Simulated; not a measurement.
# Run report: Ta2N, geometry relaxation (part 2 of 2)

Continued. System: Ta2N (R-3m, 3 atoms in the cell). Method: DFT r2SCAN, scalar-relativistic, plane waves, PAW, no spin polarisation; cutoff 500 eV, 18×18×18 k-mesh, Gaussian smearing of 0.1 eV. The structure was made by swapping elements on the sites of another compound; it need not be a known phase. It belongs to a series of runs on one base structure; here: anti-cadmium chloride type (R-3m, No. 166).

Geometry of the input (Å; fractional positions):
```
1.5730  0.9082  4.7510
-1.5730  0.9082  4.7510
0.0000  -1.8164  4.7510
Ta 0.7500  0.7500  0.7500
Ta 0.2500  0.2500  0.2500
N  0.0000  0.0000  0.0000
```

## Output, continued
```
SCF iter   1: F=—  HF=-20275.991652 eV  |F-HF|=—  |Δ(HF+E_count)|=         —  Δρ=3.03e-4  dr2=3.25e-6  dr2_τ=2.79e-5  ethr=2.13e-8  ⟨swp⟩=3.7  Hψ=88620  notcnv=0
preconditioner: auto → Kerker (q_TF=auto, 2.615 Å⁻¹)  [metal: Δε(μ)=0.000 eV  Ē_g=8.837 eV  σ=0.100 eV  W_gap=0.00  n_scr=16 (ndim 8)  ℏωp=22.8 eV  f_vac=0.000  D(μ)=1.59/eV (n_scr^D=16)]
SCF iter   2: F=—  HF=-20275.991673 eV  |F-HF|=—  |Δ(HF+E_count)|=   2.15e-5  Δρ=1.59e-4  dr2=9.29e-7  dr2_τ=1.66e-6  ethr=1.05e-8  ⟨swp⟩=2.6  Hψ=19214  notcnv=0
SCF iter   3: F=—  HF=-20275.991681 eV  |F-HF|=—  |Δ(HF+E_count)|=   7.92e-6  Δρ=1.10e-5  dr2=1.99e-8  dr2_τ=1.14e-8  ethr=3.00e-9  ⟨swp⟩=2.0  Hψ=18554  notcnv=0
SCF iter   4: F=—  HF=-20275.991681 eV  |F-HF|=—  |Δ(HF+E_count)|=   1.68e-8  Δρ=2.91e-6  dr2=4.93e-9  dr2_τ=5.17e-10  ethr=6.41e-11  ⟨swp⟩=2.1  Hψ=16542  notcnv=0
SCF iter   5: F=—  HF=-20275.991681 eV  |F-HF|=—  |Δ(HF+E_count)|=   3.62e-9  Δρ=1.02e-6  dr2=9.35e-10  dr2_τ=4.88e-11  ethr=1.59e-11  ⟨swp⟩=2.0  Hψ=15424  notcnv=0
SCF iter   6: F=—  HF=-20275.991681 eV  |F-HF|=—  |Δ(HF+E_count)|=  1.13e-10  Δρ=3.06e-7  dr2=3.03e-11  dr2_τ=3.27e-12  ethr=3.01e-12  ⟨swp⟩=2.0  Hψ=16000  notcnv=0
SCF iter   7: F=-20275.991681 eV  HF=-20275.991681 eV  |F-HF|=2.55e-11  |Δ(HF+E_count)|=  4.00e-11  Δρ=7.74e-8  dr2=1.91e-12  dr2_τ=1.68e-13  ethr=1.00e-12  ⟨swp⟩=6.0  Hψ=52494  notcnv=0
SCF 8 converged in 7 iterations: F = -20275.991681 eV  dr2 = 1.91e-12
relax step   8: F+E_penalty+E_count = -20275.99168125 eV  Δ(F+E_penalty+E_count) = -6.216e-5 eV  max|allowed force component| = 7.027e-4 eV/Å  Δτ_max = 0.0000 Å  P = +0.040 GPa  Ω = 39.951 Å³  stress off target by 5.99e-2 GPa  SCF on the basis re-selected at this cell (its energy is not comparable with the rows above)  (7 SCF iters)
basis re-selected at this cell: Δ(F+E_penalty+E_count) = -6.216e-5 eV, ΔP = +0.021 GPa vs the last step (what re-selecting the basis moved, of the pressure what is left beyond the Pulay correction that the steps carried, after the strain that the cell walked since its last selection, with what the two solves' SCF thresholds leave and, on support functions, any second-order correction that the steps lacked; it is no measure of the basis error at this ecutwfc). This SCF's stress stands 5.99e-2 GPa from its target on what of the cell is left free (relax.cell.stress_tol is 5.00e-2 GPa) and its largest allowed force component is 7.03e-4 eV/Å (relax.f_tol is 1.00e-2 eV/Å): not within both, so this SCF does not close the relaxation
Crystal: 3 atoms, lattice volume = 39.956 Å³
iter 1 solved again at ethr=8.03e-10 eV; its pass at ethr=3.10e-3 eV (dr2=2.49e-7 eV) is discarded
SCF iter   1: F=—  HF=-20275.991679 eV  |F-HF|=—  |Δ(HF+E_count)|=         —  Δρ=1.84e-5  dr2=2.51e-7  dr2_τ=8.65e-7  ethr=8.03e-10  ⟨swp⟩=2.0  Hψ=69487  notcnv=0
preconditioner: auto → Kerker (q_TF=auto, 2.615 Å⁻¹)  [metal: Δε(μ)=0.000 eV  Ē_g=8.835 eV  σ=0.100 eV  W_gap=0.00  n_scr=16 (ndim 8)  ℏωp=22.8 eV  f_vac=0.000  D(μ)=1.59/eV (n_scr^D=16)]
SCF iter   2: F=—  HF=-20275.991680 eV  |F-HF|=—  |Δ(HF+E_count)|=   9.25e-7  Δρ=1.23e-5  dr2=8.90e-8  dr2_τ=4.50e-9  ethr=8.03e-10  ⟨swp⟩=2.0  Hψ=18748  notcnv=0
SCF iter   3: F=—  HF=-20275.991680 eV  |F-HF|=—  |Δ(HF+E_count)|=   8.56e-9  Δρ=7.58e-6  dr2=4.20e-8  dr2_τ=6.56e-9  ethr=2.87e-10  ⟨swp⟩=2.0  Hψ=15852  notcnv=0
SCF iter   4: F=-20275.991680 eV  HF=-20275.991680 eV  |F-HF|=6.42e-9  |Δ(HF+E_count)|=   6.04e-9  Δρ=3.32e-6  dr2=7.96e-9  dr2_τ=4.30e-10  ethr=2.90e-11  ⟨swp⟩=3.1  Hψ=44087  notcnv=0
SCF 9 converged in 4 iterations: F = -20275.991680 eV  dr2 = 7.96e-9
relax step   9: F+E_penalty+E_count = -20275.99167954 eV  Δ(F+E_penalty+E_count) = +1.709e-6 eV  max|allowed force component| = 6.711e-7 eV/Å  Δτ_max = 0.0000 Å  P = -0.001 GPa  Ω = 39.956 Å³  energy of the carried Pulay correction = -2.656e-6 eV  (4 SCF iters, dr2 threshold 8.98e-9 eV, accepted)
iter 1 solved again at ethr=1.06e-8 eV; its pass at ethr=3.10e-3 eV (dr2=3.28e-6 eV) is discarded
SCF iter   1: F=—  HF=-20275.991682 eV  |F-HF|=—  |Δ(HF+E_count)|=         —  Δρ=3.46e-6  dr2=7.93e-9  dr2_τ=4.00e-10  ethr=1.06e-8  ⟨swp⟩=4.0  Hψ=92588  notcnv=0
SCF iter   2: F=—  HF=-20275.991682 eV  |F-HF|=—  |Δ(HF+E_count)|=   6.78e-8  Δρ=1.15e-6  dr2=1.63e-9  dr2_τ=1.56e-10  ethr=2.56e-11  ⟨swp⟩=2.1  Hψ=16256  notcnv=0
SCF iter   3: F=—  HF=-20275.991682 eV  |F-HF|=—  |Δ(HF+E_count)|=  1.60e-10  Δρ=6.21e-7  dr2=5.13e-10  dr2_τ=1.04e-11  ethr=5.25e-12  ⟨swp⟩=1.4  Hψ=11994  notcnv=0
SCF iter   4: F=-20275.991682 eV  HF=-20275.991682 eV  |F-HF|=1.82e-11  |Δ(HF+E_count)|=  8.00e-11  Δρ=1.20e-7  dr2=1.17e-11  dr2_τ=1.76e-13  ethr=1.00e-12  ⟨swp⟩=5.7  Hψ=61035  notcnv=0
SCF 10 converged in 4 iterations: F = -20275.991682 eV  dr2 = 1.17e-11
relax step  10: F+E_penalty+E_count = -20275.99168242 eV  Δ(F+E_penalty+E_count) = -2.876e-6 eV  max|allowed force component| = 7.966e-5 eV/Å  Δτ_max = 0.0000 Å  P = -0.001 GPa  Ω = 39.956 Å³  stress off target by 6.37e-4 GPa  SCF on the basis re-selected at this cell (its energy is not comparable with the rows above)  (4 SCF iters)
```

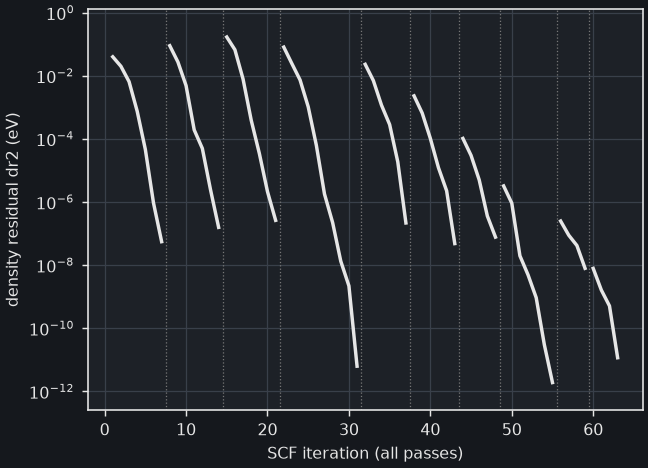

Fig. 1: Convergence of the self-consistent field: density residual dr2 against the SCF iteration. The dotted lines part the SCF passes of the relaxation: geometry steps, rejected trials and re-solves on a re-selected basis. The 10 passes take 4 to 10 iterations each, 63 in all.

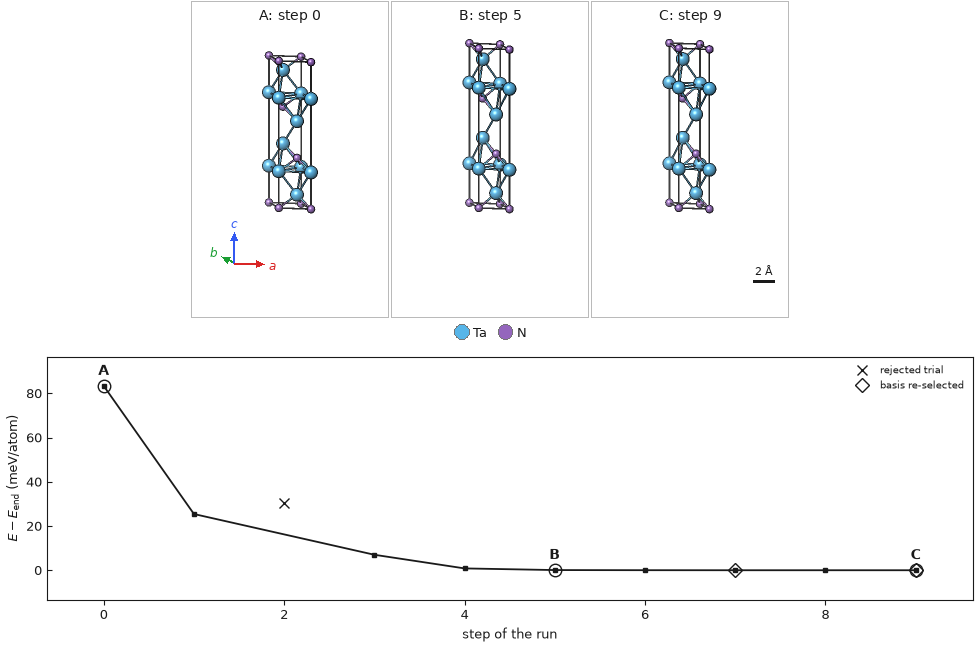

Fig. 2: Frames of the relaxation (ball-and-stick view of the cell 3 times as large as that of the calculation, set on its symmetry axes, seen slightly off an axis) above the curves, on which the letters mark them (the first geometry is step 0 here and step 1 in the log).

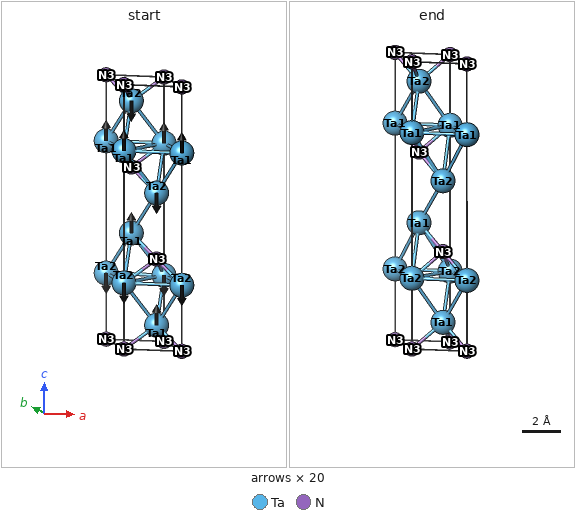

Fig. 3: Before (left) and after (right) the relaxation, at one scale (ball-and-stick view of the cell 3 times as large as that of the calculation, set on its symmetry axes, seen slightly off an axis). The black arrows give the displacements (without the part carried along by the change of the cell), magnified 20 times. Over 7 geometry steps the energy falls by 83.3 meV per atom. The largest force component goes from 0.13 to under 0.0001 eV/Å. Pressure: −2.44 GPa at the start and 0.00 GPa at the end. The line search rejected the trial step at point 2 (counted from 0) and went back. 1 further SCF at an unchanged geometry re-selected the plane-wave basis for the new cell. The largest moves relative to the cell, 0.057 Å, are those of Ta1 and Ta2. N stays in place. The volume changes by −1.9 %, with a = b 3.146 → 2.990 Å (−5.0 %), c 14.253 → 15.486 Å (+8.6 %). Among the contacts that change: Ta1–Ta2 2.990 → 3.200 Å, Ta1–Ta1 3.146 → 2.990 Å, Ta1–N3 2.170 → 2.190 Å. Among the angles that change: Ta1–N3–Ta2 87.1° → 93.9°, Ta1–N3–Ta1 92.9° → 86.1°. The space group stays R-3m (No. 166). The energy change given includes the shifts at the re-selections in mid-walk, which come without any move. A last SCF at the same geometry on a re-selected plane-wave basis shifts the energy by next to nothing (0.0 meV per atom). (Atoms are counted from 1 in the order of the input.)

```
basis re-selected at this cell: Δ(F+E_penalty+E_count) = -2.876e-6 eV, ΔP = +0.000 GPa vs the last step (what re-selecting the basis moved, of the pressure what is left beyond the Pulay correction that the steps carried, after the strain that the cell walked since its last selection, with what the two solves' SCF thresholds leave and, on support functions, any second-order correction that the steps lacked; it is no measure of the basis error at this ecutwfc). This SCF's stress stands 6.37e-4 GPa from its target on what of the cell is left free (relax.cell.stress_tol is 5.00e-2 GPa) and its largest allowed force component is 7.97e-5 eV/Å (relax.f_tol is 1.00e-2 eV/Å): within both
SCF converged after 4 iterations
Free energy (F): -20275.991682 eV
Harris-Foulkes:  -20275.991682 eV  (|F-HF|=1.82e-11)
Internal energy: -20275.983732 eV  (E = F + TS)
E sigma→0 (E₀):  -20275.987707 eV
Entropy (-TS):   -0.007950 eV (-2.650 meV/atom)
Fermi energy:    19.515265 eV
--- Per-component energies (eV) ---
  E_band       = -193.910073
  E_kinetic    = 868.127888
  E_local      = -1204.059374  (includes V_loc(G=0)·N_el)
  E_nonlocal   = 73.628017
  E_hartree    = 416.225241
  E_xc         = -470.042898
  E_vxc        = -530.224755  (∫ρ·V_xc dr)
  E_paw        = -16974.971600  (= ΣΔE_a)
  E_vpaw       = -260.786733  (= ΣTr[D̂ρ^β])
  E_aug_tail   = 0.000185  (compensation charges beyond the density's cutoff)
  E_vtau       = 26.954214  (kinetic-family band-sum trace: ∫τ·v_τ [+ j·A + Jᵃ·Aᵃ] dr)
  E_ewald      = -2983.349066
  E_core_change = -1.542125  (= ΣΔE_core)
  E_smearing   = -0.007950  (= −TS)
  E_closure    = 0.000000  (closes the sum)
  Σ components = -20275.991682   (vs F -20275.991682, Δ=0.00e0)
--- Forces (eV/Å), atoms counted from 1 ---
  atom   1  Ta    -0.00000000     0.00000000     0.00007966
  atom   2  Ta     0.00000000    -0.00000000    -0.00007966
  atom   3  N     -0.00000000     0.00000000    -0.00000000
  max |Σ_I F_I| component: 1.39e-17 eV/Å
--- Stress (GPa, compression-positive) ---
       -0.000637       0.000000      -0.000000
        0.000000      -0.000637       0.000000
       -0.000000       0.000000      -0.000604
  P = ⅓ Tr σ = -0.0006 GPa (-0.006 kbar)
--- Band table (eV; the first three rows and the last of 580) ---
  k-point 0: bands = ["-50.4951", "-50.4319", "-16.8577", "-16.0063", "-16.0063", "-15.9787", "-15.9238", "-15.9238", "1.5384", "11.1311", "14.3010", "14.3016", "14.3016", "18.6889", "19.4372", "19.4372", "20.0750", "21.9194", "21.9194", "22.0332"]
  k-point 1: bands = ["-50.4927", "-50.4304", "-16.8464", "-16.0364", "-16.0118", "-15.9767", "-15.9530", "-15.9303", "1.5757", "11.2122", "13.7829", "14.3070", "14.7930", "18.7525", "19.2394", "19.5165", "19.9353", "21.6186", "21.7475", "22.2746"]
  k-point 2: bands = ["-50.4857", "-50.4262", "-16.8132", "-16.1132", "-16.0363", "-16.0275", "-15.9809", "-15.9491", "1.6805", "11.4420", "13.2812", "14.3173", "15.2091", "18.7453", "18.9323", "19.5762", "19.7441", "21.3677", "21.6700", "22.5514"]
  k-point 579: bands = ["-50.4736", "-50.4535", "-16.4642", "-16.4027", "-15.9844", "-15.9844", "-15.9461", "-15.9461", "1.7489", "10.4118", "14.4381", "14.4381", "16.0297", "16.9305", "19.5155", "19.5155", "20.8570", "20.9794", "20.9794", "22.3720"]
--- Relaxed structure (8 steps of the walk, 7 accepted, 2 SCFs on fresh bases) ---
  F+E_penalty+E_count = -20275.99168242 eV   max|allowed force component| = 7.966e-5 eV/Å   (the final SCF, on the basis selected at the relaxed cell)
  cell:  # Å, volume = 39.9563 Å³
    - [1.4948401449181554, 0.8630463600820643, 5.161852399791917]
    - [-1.4948401449181554, 0.8630463600820643, 5.161852399791917]
    - [-2.5490378832279686e-34, -1.726092720109805, 5.161852399800999]
  atoms:
    - { symbol: Ta, position: [0.7536860046019502, 0.7536860046019502, 0.7536860046019501] }
    - { symbol: Ta, position: [0.24631399539804963, 0.24631399539804963, 0.24631399539804963] }
    - { symbol: N, position: [-1.9303581555709246e-30, -1.9303649574245185e-30, 3.8603143606697554e-30] }
```

## Trajectory as extended XYZ (Å, eV, eV/Å), 10 frames, from step=1 to step=10
```
3
Lattice="1.5730 0.9082 4.7510 -1.5730 0.9082 4.7510 0.0000 -1.8164 4.7510" Properties=species:S:1:pos:R:3:forces:R:3 step=1 energy=-20275.74169 pressure_GPa=-2.44
Ta    0.0000    0.0000   10.6897    0.0000   0.0000   0.1297
Ta    0.0000    0.0000    3.5632    0.0000   0.0000  -0.1297
N     0.0000    0.0000    0.0000    0.0000   0.0000   0.0000
3
Lattice="1.5229 0.8792 4.9818 -1.5229 0.8792 4.9818 0.0000 -1.7585 4.9818" Properties=species:S:1:pos:R:3:forces:R:3 step=2 energy=-20275.91541 pressure_GPa=1.57
Ta    0.0000    0.0000   11.2214    0.0000   0.0000   0.8062
Ta    0.0000    0.0000    3.7240    0.0000   0.0000  -0.8062
N     0.0000    0.0000    0.0000    0.0000   0.0000   0.0000
3
Lattice="1.4653 0.8460 5.1243 -1.4653 0.8460 5.1243 0.0000 -1.6920 5.1243" Properties=species:S:1:pos:R:3:forces:R:3 step=3 energy=-20275.90029 pressure_GPa=14.19 accepted=F
Ta    0.0000    0.0000   11.6098    0.0000   0.0000  -0.5260
Ta    0.0000    0.0000    3.7630    0.0000   0.0000   0.5260
N     0.0000    0.0000    0.0000    0.0000   0.0000   0.0000
3
Lattice="1.5088 0.8711 5.0660 -1.5088 0.8711 5.0660 0.0000 -1.7422 5.0660" Properties=species:S:1:pos:R:3:forces:R:3 step=4 energy=-20275.97070 pressure_GPa=0.83
Ta    0.0000    0.0000   11.4364    0.0000   0.0000   0.3731
Ta    0.0000    0.0000    3.7615    0.0000   0.0000  -0.3731
N     0.0000    0.0000    0.0000    0.0000   0.0000   0.0000
3
Lattice="1.4903 0.8604 5.1805 -1.4903 0.8604 5.1805 0.0000 -1.7209 5.1805" Properties=species:S:1:pos:R:3:forces:R:3 step=5 energy=-20275.98921 pressure_GPa=0.40
Ta    0.0000    0.0000   11.7209    0.0000   0.0000  -0.1972
Ta    0.0000    0.0000    3.8206    0.0000   0.0000   0.1972
N     0.0000    0.0000    0.0000    0.0000   0.0000   0.0000
3
Lattice="1.4963 0.8639 5.1552 -1.4963 0.8639 5.1552 0.0000 -1.7278 5.1552" Properties=species:S:1:pos:R:3:forces:R:3 step=6 energy=-20275.99145 pressure_GPa=-0.14
Ta    0.0000    0.0000   11.6546    0.0000   0.0000   0.0403
Ta    0.0000    0.0000    3.8112    0.0000   0.0000  -0.0403
N     0.0000    0.0000    0.0000    0.0000   0.0000   0.0000
3
Lattice="1.4948 0.8630 5.1613 -1.4948 0.8630 5.1613 0.0000 -1.7261 5.1613" Properties=species:S:1:pos:R:3:forces:R:3 step=7 energy=-20275.99162 pressure_GPa=0.02
Ta    0.0000    0.0000   11.6700    0.0000   0.0000  -0.0007
Ta    0.0000    0.0000    3.8139    0.0000   0.0000   0.0007
N     0.0000    0.0000    0.0000    0.0000   0.0000   0.0000
3
Lattice="1.4948 0.8630 5.1613 -1.4948 0.8630 5.1613 0.0000 -1.7261 5.1613" Properties=species:S:1:pos:R:3:forces:R:3 step=8 energy=-20275.99168 pressure_GPa=0.04
Ta    0.0000    0.0000   11.6700    0.0000   0.0000  -0.0007
Ta    0.0000    0.0000    3.8139    0.0000   0.0000   0.0007
N     0.0000    0.0000    0.0000    0.0000   0.0000   0.0000
3
Lattice="1.4948 0.8630 5.1619 -1.4948 0.8630 5.1619 0.0000 -1.7261 5.1619" Properties=species:S:1:pos:R:3:forces:R:3 step=9 energy=-20275.99168 pressure_GPa=-0.00
Ta    0.0000    0.0000   11.6712    0.0000   0.0000   0.0000
Ta    0.0000    0.0000    3.8143    0.0000   0.0000   0.0000
N     0.0000    0.0000    0.0000    0.0000   0.0000   0.0000
3
Lattice="1.4948 0.8630 5.1619 -1.4948 0.8630 5.1619 0.0000 -1.7261 5.1619" Properties=species:S:1:pos:R:3:forces:R:3 step=10 energy=-20275.99168 pressure_GPa=-0.00
Ta    0.0000    0.0000   11.6712    0.0000   0.0000   0.0001
Ta    0.0000    0.0000    3.8143    0.0000   0.0000  -0.0001
N     0.0000    0.0000    0.0000    0.0000   0.0000   0.0000
```

## Results in brief

| quantity | value |
| --- | --- |
| outcome | converged |
| space group (tolerance 0.01 Å) | R-3m (166) |
| electrons treated | 31 |
| free energy | −20275.9917 eV |
| Fermi energy | 19.515 eV |
| gap on the k-point mesh | none (metallic) |
| pressure | 0.00 GPa |
| final volume | 39.96 Å³ |
| largest force (length of the vector) at the end | under 0.001 eV/Å |
| final cell | a = 5.443 Å, b = 5.443 Å, c = 5.443 Å, α = 31.88°, β = 31.88°, γ = 31.88° |
| wall time | 4 min |
| peak memory | 0.88 GiB |

## Remarks

Spin–orbit coupling is left out, which matters for Ta. The cell holds an odd number of electrons but the run has no spin polarisation.

Hardware: one thread of Intel Xeon 6975P-C (Granite Rapids). The host was shared, and the program was a development build.
